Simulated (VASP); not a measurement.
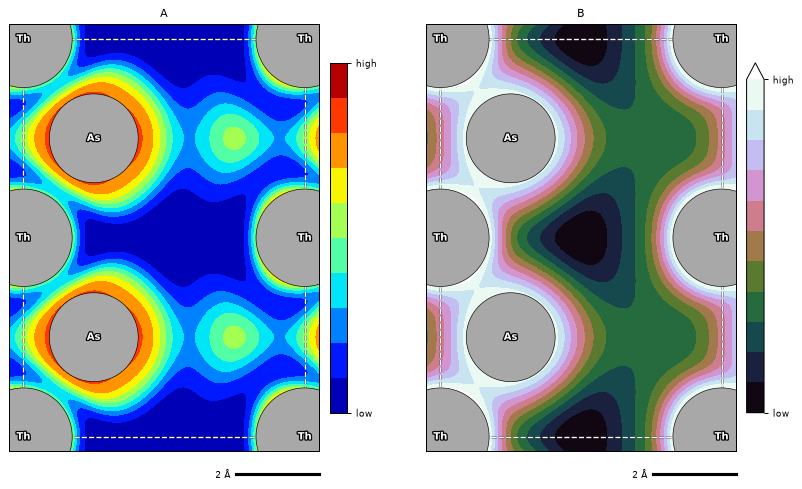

ThAs: 2 fields on the (011) plane of the conventional cell, with unlabelled colour scales. Grey discs cover the atomic cores.

Space group F-43m; a generated structure, not necessarily the stable one; built by placing these elements on a known structure type; computed pressure about −6 GPa in this cell.

Computed with Kohn-Sham DFT of a periodic cell, PBEsol, VASP PAW PBE potentials, recommended in VASP.

**Which field does each panel show? The fields are: electron localisation function and valence pseudo-density.**

Panel A: electron localisation function. Panel B: valence pseudo-density. From the grid: Th–As (2.94 Å): ρ at the midpoint is about 0.33 e/Å³; the ELF is about 0.40 at the midpoint.

Timing: the PBEsol single point behind this (2 atoms in its input) took 19 s of wall time on one MPI rank of Intel Xeon 6975P-C (Granite Rapids). The command was `mpirun -np 1 vasp_std > vasp.out`. The host was shared, so the time is rough.
